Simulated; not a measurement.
Consider YbTl3.

The calculation's input:

```
crystal:
  lattice:
    - [9.6789937078, 0.0, 0.0]
    - [0.0, -9.6789937078, 0.0]
    - [0.0, 0.0, -9.6789937078]
  atoms:
    - { symbol: Yb, position: [0.5, 0.0, 0.0] }
    - { symbol: Yb, position: [0.5, 0.0, 0.5] }
    - { symbol: Yb, position: [0.5, 0.5, 0.0] }
    - { symbol: Yb, position: [0.5, 0.5, 0.5] }
    - { symbol: Yb, position: [0.0, 0.0, 0.0] }
    - { symbol: Yb, position: [0.0, 0.0, 0.5] }
    - { symbol: Yb, position: [0.0, 0.5, 0.0] }
    - { symbol: Yb, position: [0.0, 0.5, 0.5] }
    - { symbol: Tl, position: [0.0, 0.25, 0.25] }
    - { symbol: Tl, position: [0.0, 0.25, 0.75] }
    - { symbol: Tl, position: [0.0, 0.75, 0.25] }
    - { symbol: Tl, position: [0.0, 0.75, 0.75] }
    - { symbol: Tl, position: [0.5, 0.25, 0.25] }
    - { symbol: Tl, position: [0.5, 0.25, 0.75] }
    - { symbol: Tl, position: [0.5, 0.75, 0.25] }
    - { symbol: Tl, position: [0.5, 0.75, 0.75] }
    - { symbol: Tl, position: [0.25, 0.25, 0.5] }
    - { symbol: Tl, position: [0.25, 0.25, 1.0] }
    - { symbol: Tl, position: [0.25, 0.75, 0.5] }
    - { symbol: Tl, position: [0.25, 0.75, 1.0] }
    - { symbol: Tl, position: [0.75, 0.25, 0.5] }
    - { symbol: Tl, position: [0.75, 0.25, 1.0] }
    - { symbol: Tl, position: [0.75, 0.75, 0.5] }
    - { symbol: Tl, position: [0.75, 0.75, 1.0] }
    - { symbol: Tl, position: [0.25, 0.5, 0.25] }
    - { symbol: Tl, position: [0.25, 0.5, 0.75] }
    - { symbol: Tl, position: [0.25, 1.0, 0.25] }
    - { symbol: Tl, position: [0.25, 1.0, 0.75] }
    - { symbol: Tl, position: [0.75, 0.5, 0.25] }
    - { symbol: Tl, position: [0.75, 0.5, 0.75] }
    - { symbol: Tl, position: [0.75, 1.0, 0.25] }
    - { symbol: Tl, position: [0.75, 1.0, 0.75] }
basis:
  ecutwfc: 420
  xc_grid: 2
kpoints:
  mp_grid: { grid: [2, 2, 2], shift: [0.5, 0.5, 0.5] }
hamiltonian:
  xc: pbe
scf:
  occupations: { method: gaussian, width: 0.05 }
output:
  forces: true
  stress: true
  eigenvalues: true
  write_density: true
  write_potential: true
  elf: true
  volumetric_format: npy
```

Launched as:

```sh
dft run input.yaml --threads 8 --pin off --max-ram 14336MiB --backend cpu --events-out ev --progress --plain --runs-dir out
```

Space group Pm-3m; a generated structure, not necessarily the stable one; built by placing these elements on a known structure type; computed without spin polarisation; no Hubbard U on the f states and no spin–orbit coupling.

The calculation used DFT PBE, scalar-relativistic, plane waves, PAW.

### Predict the valence pseudo-density and electron localisation function between the atoms.

Yb–Tl (3.42 Å): ρ at the midpoint is about 0.11 e/Å³; the ELF is about 0.20 at the midpoint and 0.05 at its lowest between the atoms (no localised pair shows between them).
Tl–Tl (3.42 Å): ρ at the midpoint is about 0.13 e/Å³; the ELF is about 0.20 at the midpoint: no localised pair shows between them.

### Does the calculation make it a metal, or give it a gap?

It has no gap at the Fermi level in this calculation.

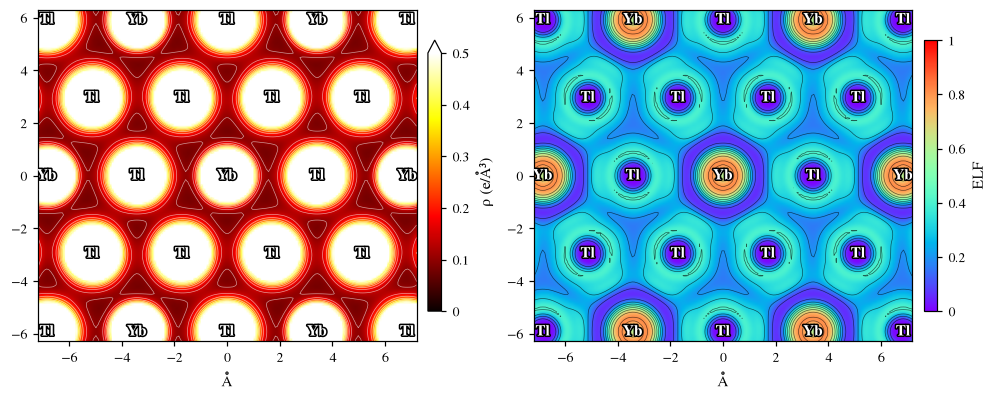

Computed valence pseudo-density and electron localisation function on the (111) plane of the calculation cell, in this order. 

The PBE single point behind this (32 atoms in its input) needed 6.1 s of wall time on 8 threads of Arm Neoverse V1, with a peak memory of 1.6 GiB. The host was shared, and the program was a development build.
